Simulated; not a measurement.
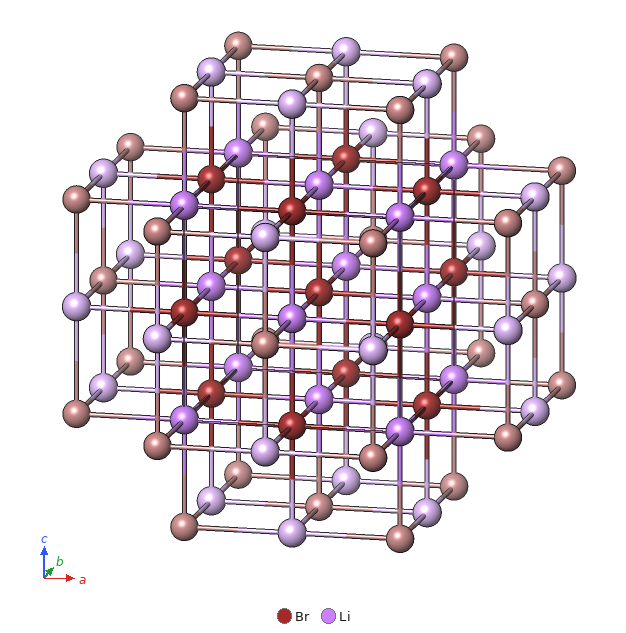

Ball-and-stick representation of a periodic structure, projected slightly off an axis. The drawn cell (a repeat of the simulation cell) is drawn as a box. The bonded neighbours beyond the faces are included, in fainter colours.

LiBr, a = 5.480 Å, b = 5.480 Å, c = 5.479 Å, α = 90.00°, β = 90.00°, γ = 88.57°. Strictly the space group is Immm (No. 71, within 0.01 Å). It is a distorted form of a face-centred cubic structure, space group Fm-3m (No. 225) within 0.25 Å: rock salt (NaCl type). The initial geometry was a structure type filled with these elements by a generator (whether the compound takes this form wasn't checked). The cell was then strained or its atoms displaced on purpose. It was run through an electronic-structure code as a DFT input.

This one geometry was computed with an electronic-structure code (DFT, plane waves, PAW) at three levels of theory: HSE06, PBE and r2SCAN. It was relaxed with r2SCAN and then strained.

**How does the band gap change with the level of theory?**

PBE: a gap of 4.91 eV, indirect, though the smallest direct gap is only 2 meV larger; r2SCAN: a gap of 5.79 eV, direct; HSE06: a gap of 6.13 eV, indirect, though the smallest direct gap is only 1 meV larger.

**Collect the results in a table.**

| level | cutoff (eV) | k-mesh of the run's cell | gap (eV) | pressure (GPa) |
| --- | --- | --- | --- | --- |
| HSE06 | 420 | 6×6×6 | 6.13 | -0.1 |
| PBE | 420 | 8×8×8 | 4.91 | 0.5 |
| r2SCAN | 500 | 8×8×8 | 5.79 | 0.0 |

Gaps are taken on the k-mesh, the band path or extra points of each run.

Wall times with 2 atoms in the input: PBE single point, 1.6 s; r2SCAN single point, 2.8 s; HSE06 single point, 37 s. They ran on 4 threads of Arm Neoverse V1. Launch command: `dft run input.yaml --threads 4 --pin off --max-ram 4608MiB --backend cpu --events-out ev --progress --plain --runs-dir out`. Each time covers all that its run computed. The hosts were shared, and the program was a development build.
